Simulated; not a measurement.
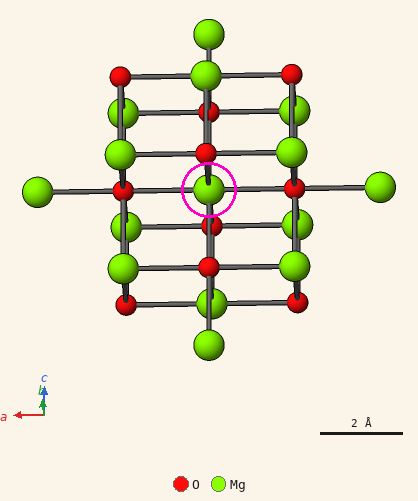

Perfect MgO. A ball-and-stick model of the atoms within 4.6 Å of one point, in a slice 4.2 Å thick across the line of sight, seen from a free direction.

These are results of DFT, PBEsol, PAW, plane waves, not measurements. Set-up: plane-wave cutoff 420 eV; k-point mesh 1 × 1 × 1; mesh shifted by (0.25, 0.25, 0.25); collinear spin. Fermi-Dirac smearing of 0.01 eV. The axes drawn are those of the host's conventional cell.

A magnesium atom is replaced by oxygen at the ringed place, in charge state 0. The supercell has 64 sites, and the atoms are relaxed at the host's cell.

> Predict the relaxed surroundings of the defect.

In the host the Mg atom has 6 O at 2.11 Å; the O atom ends with 1 O at 1.37 Å. Of the host's atoms, an oxygen atom moves furthest from its site, by 0.13 Å. The O atom itself moves about 0.62 Å from where it was put, the exact value depending on how a shift of the host is counted. The cell's net moment is 2.00 μB.

The relaxed defect, seen from the same direction:

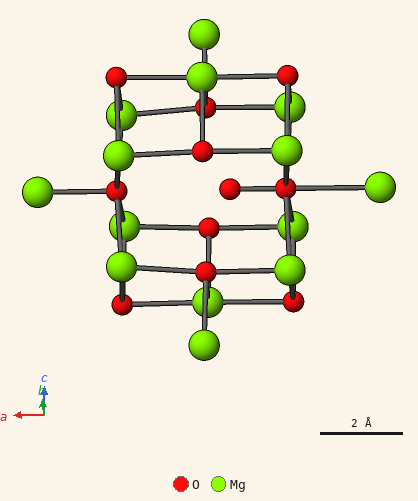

Limits of the set-up: the periodic images lie only 8.4 Å apart, so the values are limited by the cell's size.

Run time: the PBEsol relaxation behind this (64 atoms in its input) took 10 s of wall time on one NVIDIA GB200 GPU, with 8 threads of Arm Neoverse V2. Command: `dft run in.yaml --threads 8 --pin off --max-ram 118750MiB --runs-dir r --events-out ev --progress --plain --backend cuda --devices 0, --max-vram 170GiB`. The machine was shared, so the time is rough. The program was a development build.
